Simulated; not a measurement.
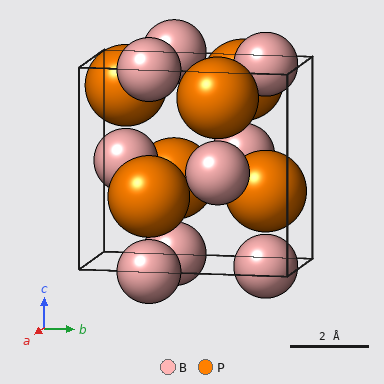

The crystal in a space-filling representation, seen slightly off an axis. The parallelepiped is the conventional unit cell.

BP, space group Cmc2_1 (No. 36), a = 3.028 Å, b = 5.527 Å, c = 5.295 Å, α = 90.00°, β = 90.00°, γ = 90.00°. The structure comes from a structure type filled with these elements by a generator (whether the compound takes this form wasn't checked). The cell was then strained or its atoms displaced on purpose. The program was used for an electronic-structure calculation on it.

This one geometry was computed with an electronic-structure code (DFT, plane waves, PAW) at three levels of theory: r2SCAN, PBE and HSE06. It was relaxed with r2SCAN and then strained.

Question: Which level gives the highest pressure at this volume, and what does that say about its equilibrium volume?

Answer: Highest: PBE (11.0 GPa), which points to the largest equilibrium volume. Lowest, with the smallest volume: HSE06 (8.5 GPa). Levels within 0.5 GPa of each other can't be told apart.

Question: How does the band gap change with the level of theory?

Answer: PBE: a gap of 0.35 eV, indirect; r2SCAN: a gap of 0.48 eV, indirect; HSE06: a gap of 0.98 eV, indirect.

Question: Collect the results in a table.

Answer:
| level | cutoff (eV) | k-mesh of the run's cell | gap (eV) | pressure (GPa) |
| --- | --- | --- | --- | --- |
| r2SCAN | 500 | 12×12×6 | 0.48 | 9.9 |
| PBE | 420 | 12×12×6 | 0.35 | 11.0 |
| HSE06 | 420 | 6×6×4 | 0.98 | 8.5 |

Gaps are taken on the k-mesh or band path of each run.

Wall times with 4 atoms in the input: PBE single point, 3.8 s; r2SCAN single point, 8.2 s; HSE06 single point, 28 s. They ran on 4 threads (processor not recorded). Each time covers all that its run computed. The program was a development build.
